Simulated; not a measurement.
# Two runs on GeSi

System: GeSi (P6₃mc, 4 atoms in the cell).
Method of run 1: DFT, PBEsol, plane waves, PAW, no spin polarisation.

The structure was built on a prototype by a generator. The geometry comes from this level: r2SCAN. Text and figures count atoms from 1; the logs count them from 0 in places.

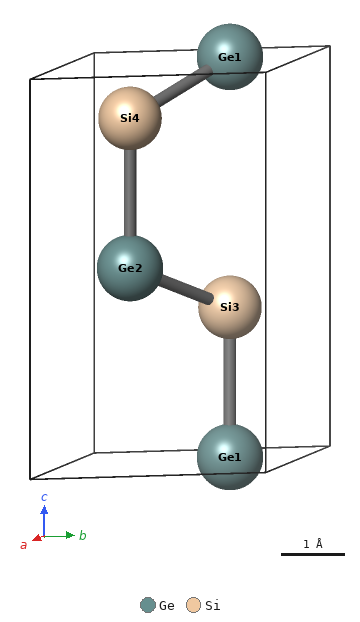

**Figure 1.** The structure as given in the input (ball-and-stick view of the cell of the calculation, seen slightly off an axis; atoms are numbered from 1 in the order of the input). Near neighbours in the crystal (not all of them lie inside the picture): Ge has 4 Si at 2.40 to 2.41 Å; Si has 4 Ge at 2.40 to 2.41 Å.

### The input, run 1
```yaml
crystal:
  lattice:
    - [3.9064373059, 0.0, 0.0]
    - [-1.953218653, 3.3830739452, 0.0]
    - [0.0, 0.0, 6.4478110316]
  atoms:
    - { symbol: Ge, position: [0.3333333333, 0.6666666667, 0.0003974037] }
    - { symbol: Ge, position: [0.6666666667, 0.3333333333, 0.5003974037] }
    - { symbol: Si, position: [0.3333333333, 0.6666666667, 0.3746025963] }
    - { symbol: Si, position: [0.6666666667, 0.3333333333, 0.8746025963] }
kpoints:
  mp_grid: { grid: [6, 6, 4] }
hamiltonian:
  xc: pbesol
scf:
  occupations: { method: methfessel_paxton, width: 0.05 }
  n_extra_bands: 5
output:
  forces: true
  stress: true
  eigenvalues: true
```

Command:
```bash
dft run input.yaml --threads 4 --pin off --max-ram 3686MiB --backend cpu --events-out ev --progress --plain --runs-dir out
```

Hardware: 4 threads of Arm Neoverse N1, 60 GiB of memory available, shared host.

### Output, shortened to warnings, some set-up lines, iterations and results (run 1)
```
Basis set: ecut = 420 eV, 1689 PW (Γ), exchange–correlation on 54×54×90 points (8 copies of the dense FFT grid, shifted against one another)
Symmetry: 12 space group operations
k-points: 21 of 144 (time reversal used)
Initial density: superposition of atomic densities (neutral atoms: chi_scale 0, normalization atom), corrected by the library's trained network
[...]
SCF iter   1: F=—  HF=-9749.836039 eV  |F-HF|=—  |Δ(HF+E_count)|=         —  Δρ=2.47e-3  dr2=6.01e-3  ethr=1.77e-3  ⟨swp⟩=6.2  Hψ=2348  notcnv=0
SCF iter   2: F=—  HF=-9749.833471 eV  |F-HF|=—  |Δ(HF+E_count)|=   2.57e-3  S|Δr|=    0.00e0  Δρ=1.52e-3  dr2=2.19e-3  ethr=1.67e-5  ⟨swp⟩=1.8  Hψ=803  notcnv=0
SCF iter   3: F=—  HF=-9749.833223 eV  |F-HF|=—  |Δ(HF+E_count)|=   2.48e-4  S|Δr|=    0.00e0  Δρ=6.90e-4  dr2=1.65e-4  ethr=6.09e-6  ⟨swp⟩=2.0  Hψ=842  notcnv=0  defer=1
SCF iter   4: F=—  HF=-9749.833019 eV  |F-HF|=—  |Δ(HF+E_count)|=   2.03e-4  S|Δr|=    0.00e0  Δρ=2.97e-4  dr2=4.68e-5  ethr=4.59e-7  ⟨swp⟩=2.0  Hψ=684  notcnv=0  defer=1
SCF iter   5: F=—  HF=-9749.832989 eV  |F-HF|=—  |Δ(HF+E_count)|=   3.04e-5  S|Δr|=    0.00e0  Δρ=5.56e-5  dr2=4.05e-6  ethr=1.30e-7  ⟨swp⟩=2.0  Hψ=822  notcnv=0  defer=1
SCF iter   6: F=—  HF=-9749.832990 eV  |F-HF|=—  |Δ(HF+E_count)|=   1.54e-6  S|Δr|=    0.00e0  Δρ=1.56e-5  dr2=2.16e-7  ethr=1.12e-8  ⟨swp⟩=2.0  Hψ=632  notcnv=0  defer=1
SCF iter   7: F=-9749.832991 eV  HF=-9749.832991 eV  |F-HF|=1.00e-8  |Δ(HF+E_count)|=   2.34e-7  S|Δr|=    0.00e0  Δρ=6.17e-6  dr2=1.70e-8  ethr=2.78e-10  ⟨swp⟩=7.6  Hψ=2022  …
SCF 1 converged in 7 iterations: F = -9749.832991 eV  dr2 = 1.70e-8
SCF converged after 7 iterations
Stability not checked: this state was not tested for a lower state beside it, because cold or Methfessel-Paxton smearing, or corrected tetrahedra, fill the levels in a way that the test cannot read (fill_not_monotonic; see scf.lower_state_search)
Free energy (F): -9749.832991 eV
Harris-Foulkes:  -9749.832991 eV  (|F-HF|=1.00e-8)
Internal energy: -9749.832991 eV  (E = F + TS)
E sigma→0 (E₀):  -9749.832991 eV
Entropy (-TS):   0.000000 eV (0.000 meV/atom)
Fermi energy:    7.779004 eV
Step filling:    the computed levels leave a gap of 0.3473 eV = 6.9 smearing widths at the electron count; against every level under it full and every level over it empty, smearing changes F+E_penalty+E_count by +2.56e-6 meV and its σ→0 estimate by -1.34e-5 meV
--- Per-component energies (eV) ---
  E_band       = -306.509544
  E_kinetic    = 303.688776
  E_local      = -5306.880720  (includes V_loc(G=0)·N_el)
  E_nonlocal   = 893.307188
  E_hartree    = 2330.198707
  E_xc         = -259.266400
  E_vxc        = -223.148310  (∫ρ·V_xc dr)
  E_paw        = -4957.227993  (= ΣΔE_a)
  E_vpaw       = -633.883254  (= ΣTr[D̂ρ^β])
  E_aug_tail   = 0.000655  (compensation charges beyond the density's cutoff)
  E_ewald      = -2755.552197
  E_core_change = 1.898994  (= ΣΔE_core)
  E_smearing   = 0.000000  (= −TS)
  E_closure    = 0.000000  (closes the sum)
  Σ components = -9749.832991   (vs F -9749.832991, Δ=0.00e0)
--- Forces (eV/Å), atoms counted from 1 ---
  atom   1  Ge     0.00000000     0.00000000    -0.00598939
  atom   2  Ge    -0.00000000    -0.00000000    -0.00598939
  atom   3  Si     0.00000000     0.00000000     0.00599074
  atom   4  Si    -0.00000000    -0.00000000     0.00599074
  max |Σ_I F_I| component: 2.70e-6 eV/Å
--- Stress (GPa, compression-positive) ---
       -0.229303      -0.000000       0.000000
       -0.000000      -0.229303      -0.000000
        0.000000      -0.000000      -0.390476
  P = ⅓ Tr σ = -0.2830 GPa (-2.830 kbar)
```

The input of run 2 differs as follows (lines with − go, lines with + come):
```diff
-  occupations: { method: methfessel_paxton, width: 0.05 }
+  occupations: { method: methfessel_paxton, width: 0.2 }
```

What does this change do to the results?

The energy of run 2 (smearing taken to zero) is 0.15 meV per atom higher, which measures how much it depends on this numerical setting. The number of SCF iterations is the same.

### Output, shortened to warnings, some set-up lines, iterations and results (run 2)
```
Basis set: ecut = 420 eV, 1689 PW (Γ), exchange–correlation on 54×54×90 points (8 copies of the dense FFT grid, shifted against one another)
Symmetry: 12 space group operations
k-points: 21 of 144 (time reversal used)
Initial density: superposition of atomic densities (neutral atoms: chi_scale 0, normalization atom), corrected by the library's trained network
[...]
SCF iter   1: F=—  HF=-9749.834575 eV  |F-HF|=—  |Δ(HF+E_count)|=         —  Δρ=2.47e-3  dr2=6.06e-3  ethr=1.77e-3  ⟨swp⟩=5.4  Hψ=2185  notcnv=0
SCF iter   2: F=—  HF=-9749.831992 eV  |F-HF|=—  |Δ(HF+E_count)|=   2.58e-3  S|Δr|=    0.00e0  Δρ=1.52e-3  dr2=2.21e-3  ethr=1.68e-5  ⟨swp⟩=1.8  Hψ=779  notcnv=0
SCF iter   3: F=—  HF=-9749.831739 eV  |F-HF|=—  |Δ(HF+E_count)|=   2.53e-4  S|Δr|=    0.00e0  Δρ=6.84e-4  dr2=1.62e-4  ethr=6.13e-6  ⟨swp⟩=2.0  Hψ=852  notcnv=0
SCF iter   4: F=—  HF=-9749.831537 eV  |F-HF|=—  |Δ(HF+E_count)|=   2.02e-4  S|Δr|=    0.00e0  Δρ=2.91e-4  dr2=4.53e-5  ethr=4.51e-7  ⟨swp⟩=2.0  Hψ=696  notcnv=0
SCF iter   5: F=—  HF=-9749.831510 eV  |F-HF|=—  |Δ(HF+E_count)|=   2.69e-5  S|Δr|=    0.00e0  Δρ=5.47e-5  dr2=3.90e-6  ethr=1.26e-7  ⟨swp⟩=2.0  Hψ=831  notcnv=0
SCF iter   6: F=—  HF=-9749.831511 eV  |F-HF|=—  |Δ(HF+E_count)|=   1.47e-6  S|Δr|=    0.00e0  Δρ=1.49e-5  dr2=2.02e-7  ethr=1.08e-8  ⟨swp⟩=2.0  Hψ=643  notcnv=0
SCF iter   7: F=-9749.831512 eV  HF=-9749.831512 eV  |F-HF|=8.95e-9  |Δ(HF+E_count)|=   2.21e-7  S|Δr|=    0.00e0  Δρ=5.96e-6  dr2=1.60e-8  ethr=2.78e-10  ⟨swp⟩=6.3  Hψ=1997  …
SCF 1 converged in 7 iterations: F = -9749.831512 eV  dr2 = 1.60e-8
SCF converged after 7 iterations
Stability not checked: this state was not tested for a lower state beside it, because cold or Methfessel-Paxton smearing, or corrected tetrahedra, fill the levels in a way that the test cannot read (fill_not_monotonic; see scf.lower_state_search)
Free energy (F): -9749.831512 eV
Harris-Foulkes:  -9749.831512 eV  (|F-HF|=8.95e-9)
Internal energy: -9749.835105 eV  (E = F + TS)
E sigma→0 (E₀):  -9749.832410 eV
Entropy (-TS):   0.003594 eV (0.898 meV/atom)
Fermi energy:    7.873110 eV
Step filling:    the computed levels leave a gap of 0.3473 eV = 1.7 smearing widths at the electron count; against every level under it full and every level over it empty, smearing changes F+E_penalty+E_count by +1.480 meV and its σ→0 estimate by +0.581 meV
--- Per-component energies (eV) ---
  E_band       = -306.508931
  E_kinetic    = 303.686665
  E_local      = -5306.885546  (includes V_loc(G=0)·N_el)
  E_nonlocal   = 893.308710
  E_hartree    = 2330.205775
  E_xc         = -259.264966
  E_vxc        = -223.146856  (∫ρ·V_xc dr)
  E_paw        = -4957.233195  (= ΣΔE_a)
  E_vpaw       = -633.892550  (= ΣTr[D̂ρ^β])
  E_aug_tail   = 0.000655  (compensation charges beyond the density's cutoff)
  E_ewald      = -2755.552197
  E_core_change = 1.898994  (= ΣΔE_core)
  E_smearing   = 0.003594  (= −TS)
  E_closure    = 0.000000  (closes the sum)
  Σ components = -9749.831512   (vs F -9749.831512, Δ=0.00e0)
--- Forces (eV/Å), atoms counted from 1 ---
  atom   1  Ge     0.00000000     0.00000000    -0.01167364
  atom   2  Ge    -0.00000000    -0.00000000    -0.01167364
  atom   3  Si     0.00000000     0.00000000     0.01167463
  atom   4  Si    -0.00000000    -0.00000000     0.01167463
  max |Σ_I F_I| component: 1.98e-6 eV/Å
--- Stress (GPa, compression-positive) ---
       -0.216636      -0.000000       0.000000
       -0.000000      -0.216636       0.000000
        0.000000       0.000000      -0.444694
  P = ⅓ Tr σ = -0.2927 GPa (-2.927 kbar)
```

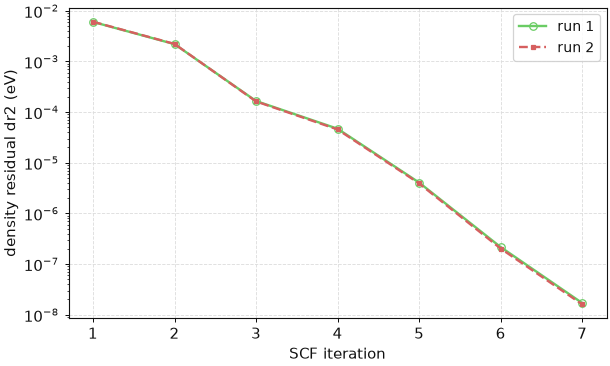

**Figure 2.** Convergence of the two runs: density residual dr2 against the SCF iteration. Run 1 takes 7 iterations in all, and run 2 takes 7.

### The two runs side by side

```tsv
quantity	run 1	run 2
outcome	converged	converged
free energy per atom (eV)	−2437.4582	−2437.4579
energy per atom, smearing taken to zero (eV)	−2437.4582	−2437.4581
gap on the mesh (eV)	0.35	0.35
pressure (GPa)	−0.28	−0.29
largest force (eV/Å)	0.006	0.012
SCF iterations	7	7
irreducible k-points	21	21
plane waves at Γ	1689	1689
wall time (shared host)	2.1 s	2 s
```
